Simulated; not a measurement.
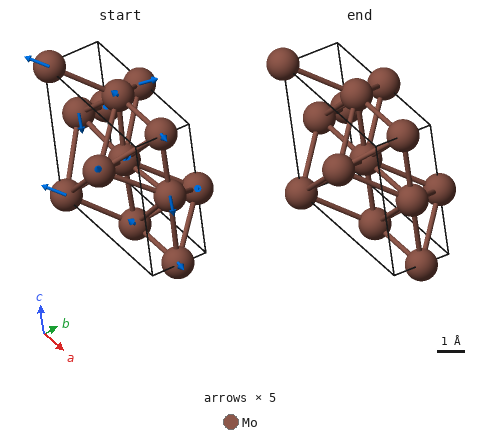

The structure of solid Mo (a generated structure, set up in P1) (coarse preliminary run) before (left) and after (right) a relaxation, at one scale. The blue arrows give the displacements (the part carried along by the change of the cell is left out), 5 times their true length.

The picture is a ball-and-stick view of the cell of the calculation, seen slightly off an axis.

The calculation used DFT PBE, scalar-relativistic, plane waves, PAW. Set-up: plane-wave cutoff 420 eV; k-point mesh 6 × 6 × 6; occupations gaussian; smearing width 0.2 eV; no spin polarisation; cell and atoms relaxed; force threshold 0.025 eV/Å; at most 60 steps.

What changed between the two?

Answer. The run was cut off at its time limit before it had confirmed the relaxation, so the last structure need not be the relaxed one. After 2 geometry steps the energy has fallen by 161 meV per atom. The largest force component goes from 2.5 to 0.045 eV/Å. The pressure goes from 3.40 to −0.89 GPa. The atom that moves furthest relative to the cell is a Mo atom (0.21 Å roughly along [−2 −1 0]). Cell: a 5.508 → 5.486 Å (−0.4 %), b 5.560 → 5.479 Å (−1.5 %), c 5.453 → 5.477 Å (+0.4 %), α 108.9° → 109.5°, β 108.5° → 109.5°, γ 111.6° → 109.5°. Volume −0.6 %. Among the contacts that change: Mo–Mo 3.063 → 2.746 Å, Mo–Mo 2.459 → 2.740 Å, Mo–Mo 3.005 → 2.740 Å, Mo–Mo 3.427 → 3.165 Å. The space group (tolerance 0.01 Å) goes from P1 (No. 1) to Im-3m (No. 229). Cost: 9.8 min on 1 thread of Intel(R) Xeon(R) Processor @ 2.50GHz (Skylake/Cascade Lake), with other jobs on the host, peak memory 0.89 GiB.
